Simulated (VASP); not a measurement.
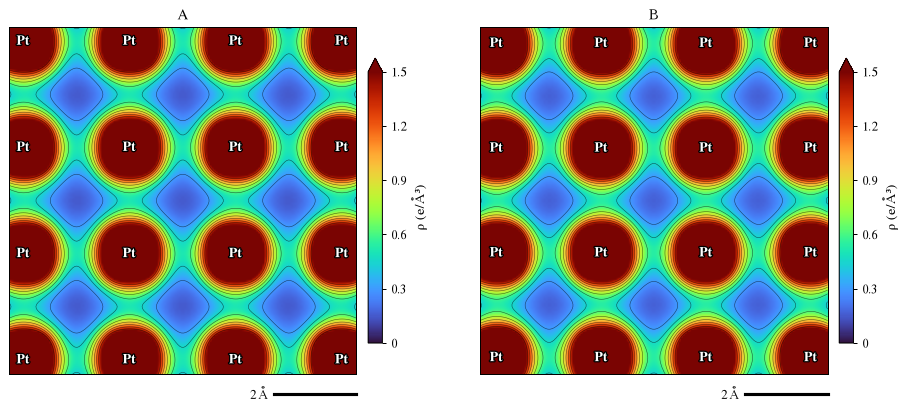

Pt. The valence charge density (pseudo) of two cells that differ in size, on the (001) plane of each (indices in the axes of the calculation cell), at one length scale and on one colour scale; one has 16.3 and the other 17.0 Å³ an atom.

Level of theory: Kohn-Sham DFT of a periodic cell, LDA, VASP PAW LDA potentials, recommended in VASP.

Which panel shows the smaller cell, and what does the compression change?

Answer. Panel B is the smaller cell, by 4 % in volume. From the larger cell to the smaller, the shortest Pt–Pt contact goes from 2.57 to 2.54 Å, and the density at its midpoint from 0.51 to 0.54 e/Å³; the pressure goes from 0.4 to 11 GPa.

Cost: of two timed runs behind this (LDA single point), the shorter needed 37 s of wall time and the longer 69 s, on one MPI rank of AMD EPYC 7R43 (Zen 3). The hosts were shared with other jobs, which can slow a run.
